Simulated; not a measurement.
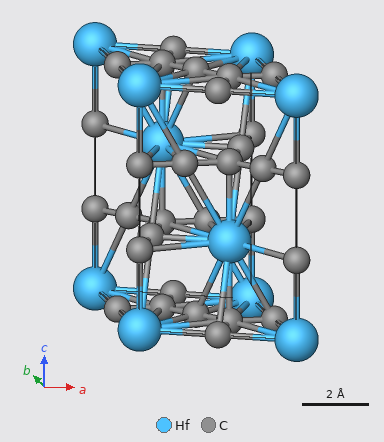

Structure drawing (ball-and-stick), viewed slightly off an axis. The wireframe shows the conventional unit cell. Cell: a = 4.93 Å, b = 4.93 Å, c = 7.72 Å, α = 90.00°, β = 90.00°, γ = 120.00°.

Provenance: a random cell made by a generator, so it need not be a real form of the compound. Earlier steps of the study may have refined or changed the cell and positions. A calculation with the program used it as input.

Caption:

The material is HfC$_{5}$. The atoms follow space group R-3m (No. 166); the Bravais lattice is rhombohedral (trigonal R). Counting shared atoms by their share gives 3 Hf, 15 C, or 18 atoms. Hf is coordinated by 20 C at about 2.5 to 2.9 Å. C takes two kinds of site: 9e with four Hf and two C (about 2.5 to 2.9 Å to Hf, 1.4 Å to C); 6c with four Hf and three C (about 2.5 to 2.8 Å to Hf, 1.4 Å to C). Some metal-metal contacts may not be counted. The bonds build a three-dimensional framework.

Computed with DFT PBE, scalar-relativistic, plane waves, PAW. Settings: a 420 eV plane-wave basis, k-points about 0.14 Å⁻¹ apart, Gaussian smearing of 0.1 eV, no spin polarisation.

What is the electronic character?

No gap: in this calculation bands cross the Fermi level.

What are the atomic charges by Bader's partition?

Hf +2.01 e; C -0.77 to +0.15 e.

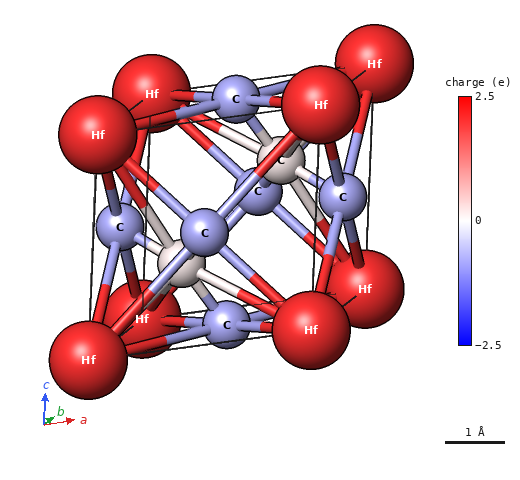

The atoms coloured by those charges. The run's cell of 6 atoms is drawn, so axes and origin can differ from the first picture.

Does this geometry sit at a stationary point of the energy?

Yes. All forces vanish to within 0.01 eV/Å. The pressure is 0.0 GPa, close to zero.

Time and hardware: the PBE single point behind this (6 atoms in its input) took 2.9 min of wall time on one thread of AMD EPYC 7R43 (Zen 3), with a peak memory of 0.72 GiB. Launch command: `dft run input.yaml --threads 1 --pin off --max-ram 2560MiB --backend cpu --events-out ev --progress --plain --runs-dir out`. The host was shared, and the program was a development build.
